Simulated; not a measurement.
## Mending a single-point calculation on YBiO3

System: YBiO3 (Pm-3m, 5 atoms in the cell).
Method of run A: DFT, PBEsol, plane waves, PAW, no spin polarisation.

The structure was built on a prototype by a generator; it need not be a known phase. Some settings of this run were made unusual or wrong on purpose. The geometry comes from this level: r2SCAN. Text and figures count atoms from 1; the logs count them from 0 in places.

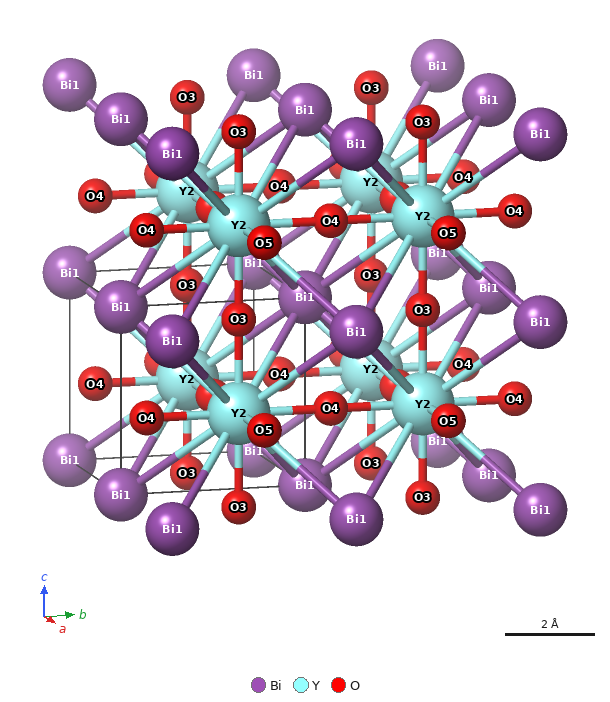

The structure (ball-and-stick view of the cell of the calculation, repeated 2 × 2 × 2, seen slightly off an axis; atoms are numbered from 1 in the order of the input).

**Input file, run A**
```yaml
crystal:
  lattice:
    - [4.2989559636, 0.0, 0.0]
    - [0.0, 4.2989559636, 0.0]
    - [0.0, 0.0, 4.2989559636]
  atoms:
    - { symbol: Bi, position: [0.0, 0.0, 0.0] }
    - { symbol: "Y", position: [0.5, 0.5, 0.5] }
    - { symbol: O, position: [0.5, 0.5, 0.0] }
    - { symbol: O, position: [0.5, 0.0, 0.5] }
    - { symbol: O, position: [0.0, 0.5, 0.5] }
kpoints:
  mp_grid: { grid: [1, 1, 8] }
hamiltonian:
  xc: pbesol
scf:
  occupations: { method: fermi_dirac, width: 0.02 }
  n_extra_bands: 5
output:
  forces: true
  stress: true
  eigenvalues: true
```

Launched with:
```bash
dft run input.yaml --threads 4 --pin off --max-ram 4608MiB --backend cpu --events-out ev --progress --plain --runs-dir out
```

Hardware: 4 threads of Arm Neoverse N1, 98 GiB of memory available, shared host.

**Output, shortened to warnings, some set-up lines, iterations and results (run A)**
```
Warning: crystal.symmetry: narrowed to the stabiliser of the k-point mesh — unitary ops 48 → 16; excluded 32 operations that carry a point of the 1×1×8 mesh (shift [0, 0, 0]) off the mesh (the run samples exactly the mesh kpoints.mp_grid names, as under crystal.symmetry.detect: false, and its converged state has the mesh's symmetry, not the crystal's; ε∞, the Born charges and the force constants …
Basis set: ecut = 420 eV, 1551 PW (Γ), exchange–correlation on 60×60×60 points (8 copies of the dense FFT grid, shifted against one another)
Symmetry: 16 space group operations
k-points: 5 of 8
Initial density: superposition of atomic densities (neutral atoms: chi_scale 0, normalization atom), corrected by the library's trained network
[...]
SCF iter   1: F=—  HF=-17715.219473 eV  |F-HF|=—  |Δ(HF+E_count)|=         —  Δρ=4.08e-2  dr2=1.61e0  ethr=1.77e-3  ⟨swp⟩=6.6  Hψ=589  notcnv=0
SCF iter   2: F=—  HF=-17715.076759 eV  |F-HF|=—  |Δ(HF+E_count)|=   1.43e-1  Δρ=2.99e-2  dr2=9.64e-1  ethr=1.77e-3  ⟨swp⟩=2.0  Hψ=193  notcnv=0  defer=3
SCF iter   3: F=—  HF=-17714.911933 eV  |F-HF|=—  |Δ(HF+E_count)|=   1.65e-1  Δρ=1.12e-2  dr2=1.64e-1  ethr=1.77e-3  ⟨swp⟩=3.0  Hψ=217  notcnv=0  defer=3
SCF iter   4: F=—  HF=-17714.877624 eV  |F-HF|=—  |Δ(HF+E_count)|=   3.43e-2  Δρ=2.81e-3  dr2=1.31e-2  ethr=3.73e-4  ⟨swp⟩=2.2  Hψ=194  notcnv=0  defer=4
SCF iter   5: F=—  HF=-17714.874400 eV  |F-HF|=—  |Δ(HF+E_count)|=   3.22e-3  Δρ=6.70e-4  dr2=4.31e-4  ethr=2.98e-5  ⟨swp⟩=2.0  Hψ=197  notcnv=0  defer=4
SCF iter   6: F=—  HF=-17714.874367 eV  |F-HF|=—  |Δ(HF+E_count)|=   3.31e-5  Δρ=1.65e-4  dr2=3.31e-5  ethr=9.80e-7  ⟨swp⟩=2.0  Hψ=220  notcnv=0  defer=4
SCF iter   7: F=—  HF=-17714.874672 eV  |F-HF|=—  |Δ(HF+E_count)|=   3.06e-4  Δρ=3.86e-5  dr2=7.58e-7  ethr=7.52e-8  ⟨swp⟩=2.0  Hψ=242  notcnv=0  defer=4
SCF iter   8: F=-17714.874672 eV  HF=-17714.874672 eV  |F-HF|=4.77e-8  |Δ(HF+E_count)|=   5.76e-8  Δρ=1.05e-5  dr2=9.73e-8  ethr=2.27e-10  ⟨swp⟩=9.4  Hψ=650  notcnv=0
SCF 1 converged in 8 iterations: F = -17714.874672 eV  dr2 = 9.73e-8
SCF converged after 8 iterations
Free energy (F): -17714.874672 eV
Harris-Foulkes:  -17714.874672 eV  (|F-HF|=4.77e-8)
Internal energy: -17714.856168 eV  (E = F + TS)
E sigma→0 (E₀):  -17714.865420 eV
Entropy (-TS):   -0.018504 eV (-3.701 meV/atom)
Fermi energy:    9.240718 eV
--- Per-component energies (eV) ---
  E_band       = -182.349672
  E_kinetic    = 1137.290626
  E_local      = -2853.154825  (includes V_loc(G=0)·N_el)
  E_nonlocal   = 760.685821
  E_hartree    = 922.943343
  E_xc         = -540.231789
  E_vxc        = -622.114091  (∫ρ·V_xc dr)
  E_paw        = -13741.007350  (= ΣΔE_a)
  E_vpaw       = -450.953835  (= ΣTr[D̂ρ^β])
  E_aug_tail   = 0.006814  (compensation charges beyond the density's cutoff)
  E_ewald      = -3401.733196
  E_core_change = 0.344389  (= ΣΔE_core)
  E_smearing   = -0.018504  (= −TS)
  E_closure    = 0.000000  (closes the sum)
  Σ components = -17714.874672   (vs F -17714.874672, Δ=0.00e0)
--- Forces (eV/Å), atoms counted from 1 ---
  atom   1  Bi    -0.00000000    -0.00000000     0.00000000
  atom   2  Y      0.00000000    -0.00000000     0.00000000
  atom   3  O      0.00000000    -0.00000000     0.00000000
  atom   4  O     -0.00000000     0.00000000     0.00000000
  atom   5  O      0.00000000     0.00000000     0.00000000
  max |Σ_I F_I| component: 1.14e-29 eV/Å
--- Stress (GPa, compression-positive) ---
       21.614064       0.000000       0.000000
        0.000000      21.614064       0.000000
        0.000000       0.000000     -12.227338
  P = ⅓ Tr σ = 10.3336 GPa (103.336 kbar)
```

**Diagnose this run and give a change of the input that cures it.**

Some settings of this run were drawn to be unusual or wrong. It converged; results that depend on the unusual settings are not reference values. The program warns: the k-point mesh lowers the symmetry that the run can use.

A run of the same system that converges differs from this input as follows (lines with − go, lines with + come):
```diff
-  mp_grid: { grid: [1, 1, 8] }
+  mp_grid: { grid: [4, 4, 4] }
```

**Output, shortened to warnings, some set-up lines, iterations and results (run B)**
```
Basis set: ecut = 420 eV, 1551 PW (Γ), exchange–correlation on 60×60×60 points (8 copies of the dense FFT grid, shifted against one another)
Symmetry: 48 space group operations
k-points: 10 of 64
Initial density: superposition of atomic densities (neutral atoms: chi_scale 0, normalization atom), corrected by the library's trained network
[...]
SCF iter   1: F=—  HF=-17720.871361 eV  |F-HF|=—  |Δ(HF+E_count)|=         —  Δρ=1.53e-2  dr2=1.75e-1  ethr=1.77e-3  ⟨swp⟩=6.8  Hψ=1202  notcnv=0
SCF iter   2: F=—  HF=-17720.839281 eV  |F-HF|=—  |Δ(HF+E_count)|=   3.21e-2  Δρ=3.95e-3  dr2=1.36e-2  ethr=3.98e-4  ⟨swp⟩=2.1  Hψ=396  notcnv=0  defer=5
SCF iter   3: F=—  HF=-17720.837571 eV  |F-HF|=—  |Δ(HF+E_count)|=   1.71e-3  Δρ=1.20e-3  dr2=9.97e-4  ethr=3.09e-5  ⟨swp⟩=2.0  Hψ=381  notcnv=0  defer=8
SCF iter   4: F=—  HF=-17720.837543 eV  |F-HF|=—  |Δ(HF+E_count)|=   2.72e-5  Δρ=4.47e-4  dr2=1.70e-4  ethr=2.27e-6  ⟨swp⟩=2.3  Hψ=416  notcnv=0  defer=8
SCF iter   5: F=—  HF=-17720.837538 eV  |F-HF|=—  |Δ(HF+E_count)|=   5.25e-6  Δρ=2.38e-4  dr2=6.19e-5  ethr=3.86e-7  ⟨swp⟩=1.0  Hψ=262  notcnv=0  defer=8
SCF iter   6: F=—  HF=-17720.837345 eV  |F-HF|=—  |Δ(HF+E_count)|=   1.93e-4  Δρ=8.32e-5  dr2=7.89e-6  ethr=1.41e-7  ⟨swp⟩=1.0  Hψ=262  notcnv=0  defer=8
SCF iter   7: F=—  HF=-17720.837345 eV  |F-HF|=—  |Δ(HF+E_count)|=   8.06e-7  Δρ=2.16e-5  dr2=5.44e-7  ethr=1.79e-8  ⟨swp⟩=1.0  Hψ=262  notcnv=0  defer=8
SCF iter   8: F=-17720.837345 eV  HF=-17720.837345 eV  |F-HF|=1.76e-9  |Δ(HF+E_count)|=   5.88e-8  Δρ=1.53e-6  dr2=2.28e-9  ethr=2.27e-10  ⟨swp⟩=7.8  Hψ=1054  notcnv=0
SCF 1 converged in 8 iterations: F = -17720.837345 eV  dr2 = 2.28e-9
SCF converged after 8 iterations
Free energy (F): -17720.837345 eV
Harris-Foulkes:  -17720.837345 eV  (|F-HF|=1.76e-9)
Internal energy: -17720.832197 eV  (E = F + TS)
E sigma→0 (E₀):  -17720.834771 eV
Entropy (-TS):   -0.005147 eV (-1.029 meV/atom)
Fermi energy:    8.668670 eV
--- Per-component energies (eV) ---
  E_band       = -190.474035
  E_kinetic    = 1127.905491
  E_local      = -2850.011706  (includes V_loc(G=0)·N_el)
  E_nonlocal   = 761.900765
  E_hartree    = 920.830784
  E_xc         = -541.109270
  E_vxc        = -623.229271  (∫ρ·V_xc dr)
  E_paw        = -13738.966057  (= ΣΔE_a)
  E_vpaw       = -448.707925  (= ΣTr[D̂ρ^β])
  E_aug_tail   = 0.006603  (compensation charges beyond the density's cutoff)
  E_ewald      = -3401.733196
  E_core_change = 0.344389  (= ΣΔE_core)
  E_smearing   = -0.005147  (= −TS)
  E_closure    = -0.000000  (closes the sum)
  Σ components = -17720.837345   (vs F -17720.837345, Δ=0.00e0)
--- Forces (eV/Å), atoms counted from 1 ---
  atom   1  Bi    -0.00000000     0.00000000    -0.00000000
  atom   2  Y      0.00000000    -0.00000000     0.00000000
  atom   3  O      0.00000000    -0.00000000     0.00000000
  atom   4  O      0.00000000    -0.00000000    -0.00000000
  atom   5  O      0.00000000     0.00000000    -0.00000000
  max |Σ_I F_I| component: 1.07e-28 eV/Å
--- Stress (GPa, compression-positive) ---
       -1.882883       0.000000       0.000000
       -0.000000      -1.882883       0.000000
        0.000000       0.000000      -1.882883
  P = ⅓ Tr σ = -1.8829 GPa (-18.829 kbar)
```

**The two runs side by side**

| quantity | run A | run B |
| --- | --- | --- |
| outcome | converged | converged |
| free energy per atom (eV) | −3542.9749 | −3544.1675 |
| energy per atom, smearing taken to zero (eV) | −3542.9731 | −3544.1670 |
| pressure (GPa) | 10.33 | −1.88 |
| largest force (eV/Å) | 0.000 | 0.000 |
| SCF iterations | 8 | 8 |
| irreducible k-points | 5 | 10 |
| plane waves at Γ | 1551 | 1551 |
| wall time (shared host) | 1 s | 1.2 s |

The free energy of run B is 1192.5 meV per atom lower, which measures how much it depends on this numerical setting. The pressure goes from 10.33 to −1.88 GPa. The number of SCF iterations is the same. The irreducible k-points go from 5 to 10.

Notes on run B: Spin–orbit coupling is left out, which matters for Bi.
